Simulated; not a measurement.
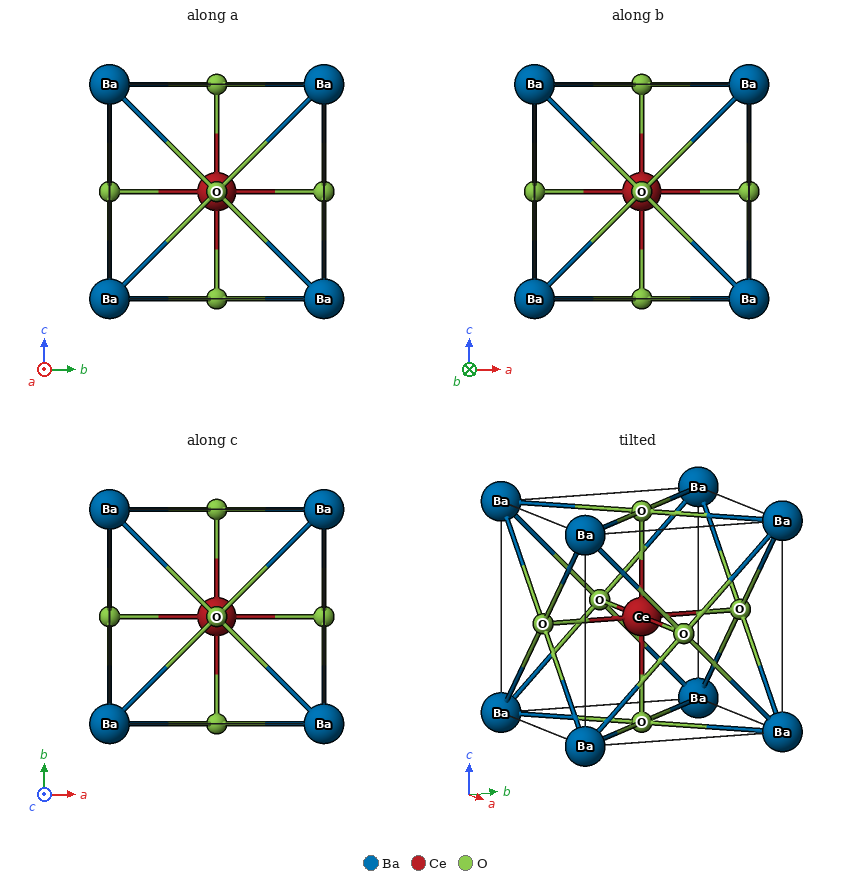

Ball-and-stick representation of a periodic structure, projected along the a axis, along the b axis, along the c axis and slightly off an axis. The wireframe shows the conventional unit cell.

Lattice parameters: a = 4.4916 Å, b = 4.4916 Å, c = 4.4916 Å, α = 90.000°, β = 90.000°, γ = 90.000°.

Q: Write down what is shown as a CIF with its space group and independent sites.

A:
```cif
data_structure
_symmetry_space_group_name_H-M 'P m -3 m'
_symmetry_Int_Tables_number 221
_cell_length_a 4.4916
_cell_length_b 4.4916
_cell_length_c 4.4916
_cell_angle_alpha 90.000
_cell_angle_beta 90.000
_cell_angle_gamma 90.000
_cell_volume 90.62
loop_
_atom_site_label
_atom_site_type_symbol
_atom_site_symmetry_multiplicity
_atom_site_Wyckoff_symbol
_atom_site_fract_x
_atom_site_fract_y
_atom_site_fract_z
_atom_site_occupancy
Ba1 Ba 1 a 0.0000 0.0000 0.0000 1
Ce1 Ce 1 b 0.5000 0.5000 0.5000 1
O1 O 3 c 0.0000 0.5000 0.5000 1
```

Provenance: a structure type filled with these elements by a generator (whether the compound takes this form wasn't checked). Earlier steps of the study, as a rule a relaxation of our own, may have changed the cell and positions, so they can lie some per cent off the listed ones. The program was used for an electronic-structure calculation on it.

Timing: the PBE phonon run behind this took 5.7 s on 8 threads of AMD EPYC 9R45 (Zen 5), with a peak memory of 0.85 GiB. Command: `dft run input.yaml --threads 8 --pin off --max-ram 14336MiB --backend cpu --events-out ev --progress --plain --runs-dir out`. The host was shared, and the program was a development build.
